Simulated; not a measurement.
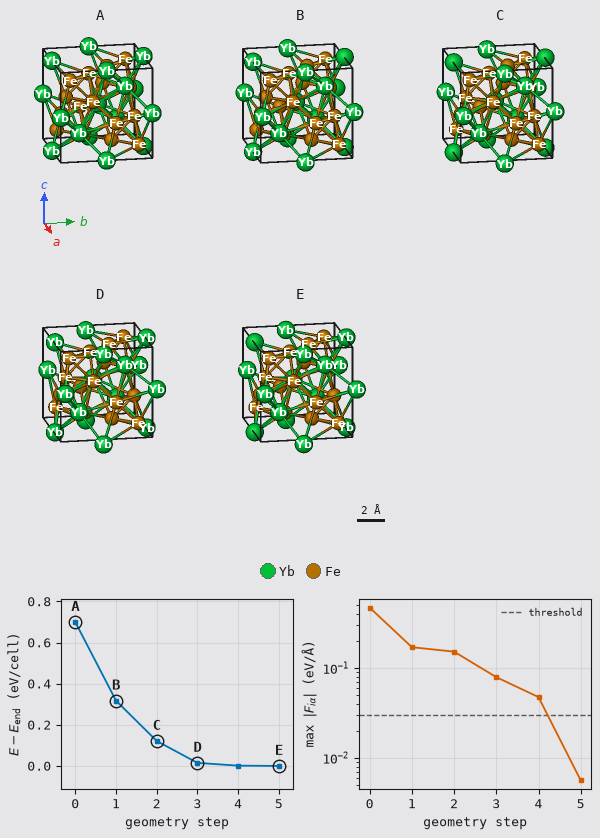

Frames of a relaxation of a defect cell of composition Yb7Fe16, marked on the history of the run. Style: ball-and-stick. Shown: the cell of the calculation (origin shifted), slightly off an axis.

Level of theory: DFT PBE, scalar-relativistic, plane waves, PAW.

Input
```yaml
crystal:
  lattice:
    - [7.1738962043, 0.0, 0.0]
    - [0.0, -7.1738962043, 0.0]
    - [0.0, 0.0, -7.1738962043]
  atoms:
    - { symbol: Yb, position: [0.25, 0.25, 0.75], spin: 0.13 }
    - { symbol: Yb, position: [0.25, 0.75, 0.25], spin: 0.13 }
    - { symbol: Yb, position: [0.75, 0.25, 0.25], spin: 0.13 }
    - { symbol: Yb, position: [0.5, 0.0, 0.0], spin: 0.13 }
    - { symbol: Yb, position: [0.0, 0.5, 0.0], spin: 0.13 }
    - { symbol: Yb, position: [0.0, 0.0, 0.5], spin: 0.13 }
    - { symbol: Yb, position: [0.5, 0.5, 0.5], spin: 0.13 }
    - { symbol: Fe, position: [0.125, 0.375, 0.375], spin: 1.97 }
    - { symbol: Fe, position: [0.625, 0.875, 0.375], spin: 1.97 }
    - { symbol: Fe, position: [0.625, 0.375, 0.875], spin: 1.97 }
    - { symbol: Fe, position: [0.125, 0.875, 0.875], spin: 1.97 }
    - { symbol: Fe, position: [0.125, 0.125, 0.125], spin: 1.97 }
    - { symbol: Fe, position: [0.625, 0.625, 0.125], spin: 1.97 }
    - { symbol: Fe, position: [0.625, 0.125, 0.625], spin: 1.97 }
    - { symbol: Fe, position: [0.125, 0.625, 0.625], spin: 1.97 }
    - { symbol: Fe, position: [0.375, 0.375, 0.125], spin: 1.97 }
    - { symbol: Fe, position: [0.875, 0.875, 0.125], spin: 1.97 }
    - { symbol: Fe, position: [0.875, 0.375, 0.625], spin: 1.97 }
    - { symbol: Fe, position: [0.375, 0.875, 0.625], spin: 1.97 }
    - { symbol: Fe, position: [0.375, 0.125, 0.375], spin: 1.97 }
    - { symbol: Fe, position: [0.875, 0.625, 0.375], spin: 1.97 }
    - { symbol: Fe, position: [0.875, 0.125, 0.875], spin: 1.97 }
    - { symbol: Fe, position: [0.375, 0.625, 0.875], spin: 1.97 }
basis:
  ecutwfc: 420
  xc_grid: 2
kpoints:
  mp_grid: { grid: [3, 3, 3], shift: [0.0, 0.0, 0.0] }
hamiltonian:
  xc: pbe
scf:
  occupations: { method: gaussian, width: 0.05 }
  lower_state_search: "off"
output:
  forces: true
  stress: false
  eigenvalues: true
  populations: true
  write_density: true
  write_potential: true
  elf: true
  volumetric_format: npy
magnetization:
  spin_polarized: true
relax:
  adjacent_minimum: "off"
  f_tol: 0.03
  max_steps: 40
```

Command:
```bash
dft run input.yaml --threads 8 --pin off --max-ram 14336MiB --backend cpu --events-out ev --progress --plain --runs-dir out
```

> Describe the path.

The largest moves, 0.48 Å, are those of Yb4, Yb5, Yb6 and Yb7. Yb7 goes along [1 1 1]. By element the largest moves are Yb 0.48 Å, Fe 0.14 Å. The cell stays as it was. Near-neighbour distances that change, for instance: Yb4–Fe12 2.974 → 3.395 Å, Yb1–Yb4 3.106 → 3.297 Å, Fe10–Fe18 2.536 → 2.727 Å, Yb4–Fe13 2.974 → 2.847 Å. After 5 geometry steps the energy has fallen by 0.700 eV per cell of the calculation. The largest force component goes from 0.47 to 0.0056 eV/Å. Cost: 5.2 min on 8 threads of Arm Neoverse V2 (shared host), peak memory 3.4 GiB. From step 0 to 1: Yb atoms move most (0.19 Å), energy −0.382 eV per cell of the calculation. From step 1 to 2: Yb atoms move most (0.12 Å), energy −0.196 eV per cell of the calculation. From step 2 to 3: Yb atoms move most (0.20 Å), energy −0.107 eV per cell of the calculation. From step 3 to 5: Yb atoms move most (0.04 Å), energy −14.9 meV per cell of the calculation.

```
step  E − E(0), meV/atom  largest force component, eV/Å
   0                0.00                         0.4730
   1              -16.62                         0.1714
   2              -25.15                         0.1529
   3              -29.78                         0.0795
   4              -30.37                         0.0477
   5              -30.43                         0.0056
```

Limits of the set-up: the periodic images lie only 7.2 Å apart, so the values are limited by the cell's size; 4f states are treated without a Hubbard U.
